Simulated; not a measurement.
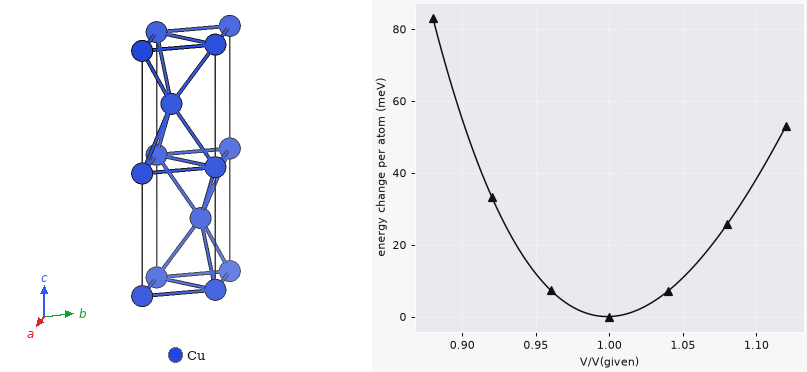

The plot gives the computed energy change per atom against V/V(given) for Cu, space group P6_3/mmc (No. 194). The conventional cell is drawn beside the plot.

Structure:
```xyz
4
Lattice="2.6201 0.0000 0.0000 -1.3100 2.2690 0.0000 0.0000 0.0000 8.5496" Properties=species:S:1:pos:R:3 pbc="T T T"
Cu   -1.3100    2.2690    0.0000
Cu    0.0000    0.0000    4.2748
Cu    0.0000    1.5127    2.1374
Cu    1.3100    0.7563    6.4122
```

Computed with an electronic-structure code: plane-wave DFT, scalar-relativistic PAW made under PBE with cores redone for the functional, no dispersion; the given relaxed cell is scaled uniformly, energy at zero smearing counts from the unscaled cell, pressure at the given Fermi-Dirac smearing is positive in compression. Level: BLYP, no spin polarisation.

wave cutoff 420 eV; smearing width 0.1 eV; k mesh 15×15×4.

V(given) is 12.71 Å³/atom.

From this curve and the settings, what does the calculation give for the pressure at the same points?

The pressure falls from 20.15 GPa at V/V(given) 0.88 to −9.74 GPa at 1.12, and changes sign near 1.00.

| V/V(given) | pressure (GPa) |
| --- | --- |
| 0.88 | 20.15 |
| 0.92 | 11.70 |
| 0.96 | 5.08 |
| 1.00 | −0.10 |
| 1.04 | −4.14 |
| 1.08 | −7.29 |
| 1.12 | −9.74 |

Cost: 7 timed runs behind this (BLYP equation of state; inputs of 4 atoms) took 3.2 to 6.1 s of wall time each (median 3.6 s), on 2 threads of Arm Neoverse V2. The hosts were shared, so the times are rough. The program was a development build.
